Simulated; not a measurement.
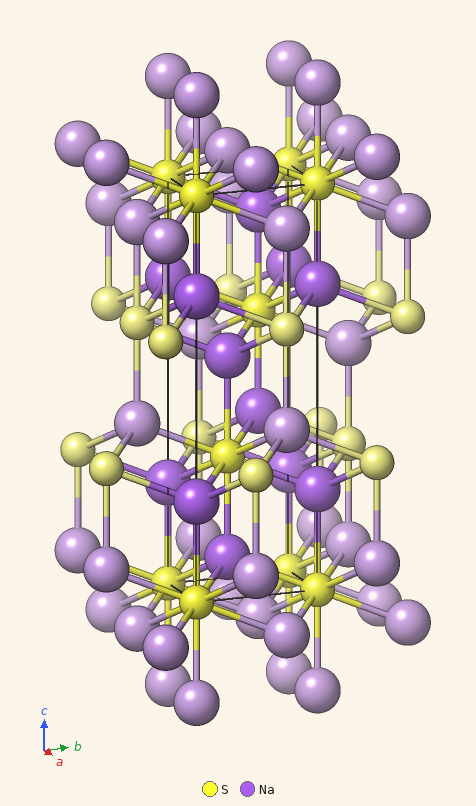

Shown here is a ball-and-stick view of the crystal, taken slightly off an axis. One conventional unit cell is framed, with atoms on its boundary repeated. The first bonded neighbours in the surrounding cells are also shown, in fainter colours.

Na2S, space group R-3m (No. 166), a = 4.462 Å, b = 4.462 Å, c = 11.510 Å, α = 90.00°, β = 90.00°, γ = 120.00°. The cell started as a structure type filled with these elements by a generator (whether the compound takes this form wasn't checked). The cell was then strained or its atoms displaced on purpose. The program was used for an electronic-structure calculation on it.

This one geometry was computed with an electronic-structure code (DFT, plane waves, PAW) at three levels of theory: PBE, r2SCAN and HSE06. It was relaxed with r2SCAN and then strained.

> How does the band gap change with the level of theory?

PBE: a gap of 2.60 eV, direct; r2SCAN: a gap of 3.16 eV, direct; HSE06: a gap of 3.61 eV, direct.

> Collect the results in a table.

| level | cutoff (eV) | k-mesh of the run's cell | gap (eV) | pressure (GPa) |
| --- | --- | --- | --- | --- |
| PBE | 420 | 8×8×8 | 2.60 | 2.3 |
| r2SCAN | 500 | 8×8×8 | 3.16 | 1.5 |
| HSE06 | 420 | 6×6×6 | 3.61 | 1.6 |

Gaps are taken on the k-mesh, the band path or extra points of each run.

Wall-clock times with 3 atoms in the input: PBE single point, 1.3 s; r2SCAN single point, 3.5 s; HSE06 single point, 36 s. They ran on 4 threads (processor not recorded). Each time covers all that its run computed. The program was a development build.
